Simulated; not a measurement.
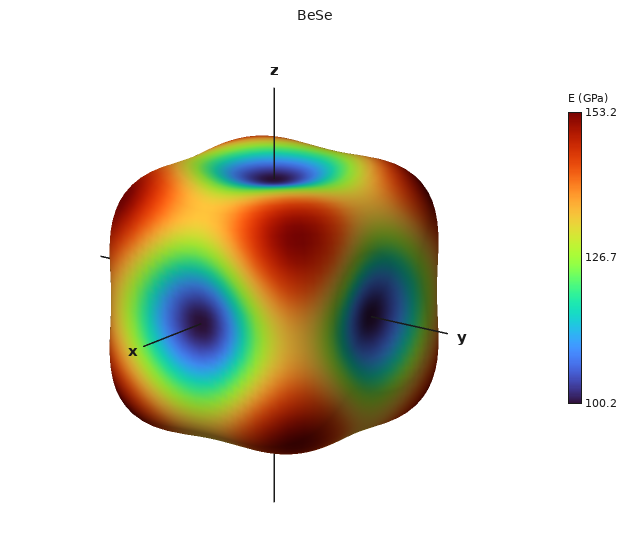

Method: elastic stress-strain coefficients at zero temperature from small strains of the given cell, Voigt order xx yy zz yz xz xy, Cartesian axes of the cell vectors; plane waves with PAW datasets, Γ-centred k mesh. Level: PBE, no spin polarisation.

```
         setting    value
     wave cutoff   420 eV
          k mesh    8×8×8
     occupations    fixed
            ions  relaxed
strain amplitude    0.002
```

Starting cell:
```
CELL_PARAMETERS angstrom
0.00000 2.58895 2.58895
2.58895 0.00000 2.58895
2.58895 2.58895 0.00000
ATOMIC_POSITIONS crystal
Be 0.25000 0.25000 0.25000
Se 0.50000 0.50000 0.50000
```

Figure. Young's modulus as a surface whose radius and colour give its value in each direction for BeSe, space group F-43m (No. 216) (cell built by us, not taken from a database).

Over all directions E runs from 100 to 153 GPa, a ratio of 1.53. E is 100 GPa along x, y and z alike, and 153 GPa along the body diagonal x + y + z. The Hill averages are K = 75 GPa and G = 54 GPa, Poisson's ratio 0.21; K/G = 1.40.

Input file:
```
crystal:
  lattice:
    - [0.0, 2.5889523098, 2.5889523098]
    - [2.5889523098, 0.0, 2.5889523098]
    - [2.5889523098, 2.5889523098, 0.0]
  atoms:
    - { symbol: Be, position: [0.25, 0.25, 0.25] }
    - { symbol: Se, position: [0.5, 0.5, 0.5] }
basis:
  ecutwfc: 420
kpoints:
  mp_grid: { grid: [8, 8, 8] }
hamiltonian:
  xc: pbe
scf:
  occupations: { method: fixed }
output:
  forces: true
  stress: true
  eigenvalues: true
  polarization: {}
elastic:
  mode: relaxed_ion
  stencil: two_point
```

Run as:
```bash
dft run input.yaml --threads 1 --pin off --max-ram 2560MiB --backend cpu --events-out ev --progress --plain --runs-dir out
```

The PBE elastic-constant run behind this (2 atoms in its input) took 24 s (wall time) on one thread of AMD EPYC 9R45 (Zen 5), with a peak memory of 0.44 GiB. The host was shared, so the time is rough. The program was a development build.
